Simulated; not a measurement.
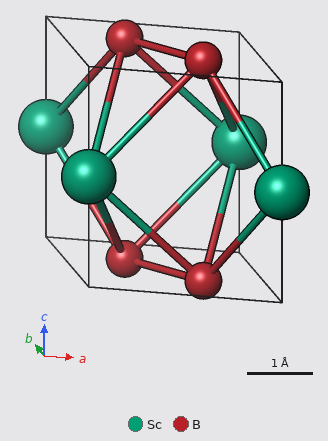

Lattice vibrations of a crystal of ScB$_{2}$ (a generated structure), space group P6/mmm (No. 191), at the zone centre. The picture is a ball-and-stick view of the cell of the calculation, seen slightly off an axis.

Level of theory: DFT PBE, scalar-relativistic, plane waves, PAW. Settings: plane-wave cutoff 420 eV; k-point mesh 18 × 18 × 14; occupations fermi dirac; smearing width 0.15 eV; no spin polarisation.

The frequencies depend somewhat on the k-mesh and the smearing.

Question: List the optical modes.

Answer: The calculation's cell holds 3 atoms, so there are 6 optical modes, in 4 levels. The optical modes span E₁u + A₂u + B₁g + E₂g. No level is unstable.

```
level  symmetry  frequency (cm⁻¹)         activity
    1       E₁u               411  infrared-active
    2       A₂u               422  infrared-active
    3       B₁g               607           silent
    4       E₂g               756     Raman-active
```

In this calculation the crystal has no gap, so free carriers would screen its infrared response.

The displacement patterns (one member of each degenerate set):

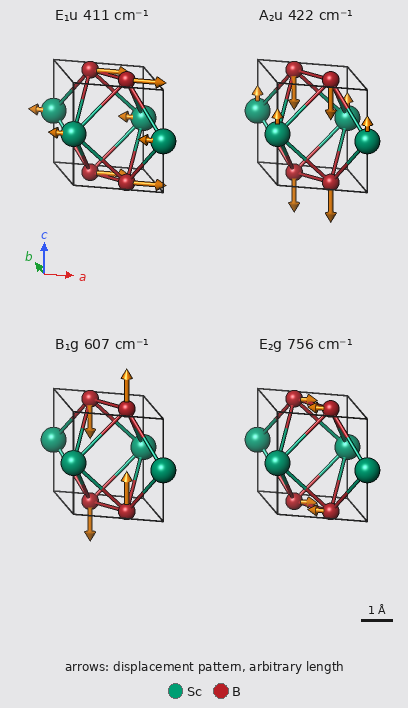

The PBE phonon run behind this needed 62 s of wall time on one thread of Intel Xeon 6975P-C (Granite Rapids), with a peak memory of 1.3 GiB. Launch command: `dft run input.yaml --threads 1 --pin off --max-ram 2048MiB --backend cpu --events-out ev --progress --plain --runs-dir out`. The host was shared, and the program was a development build.
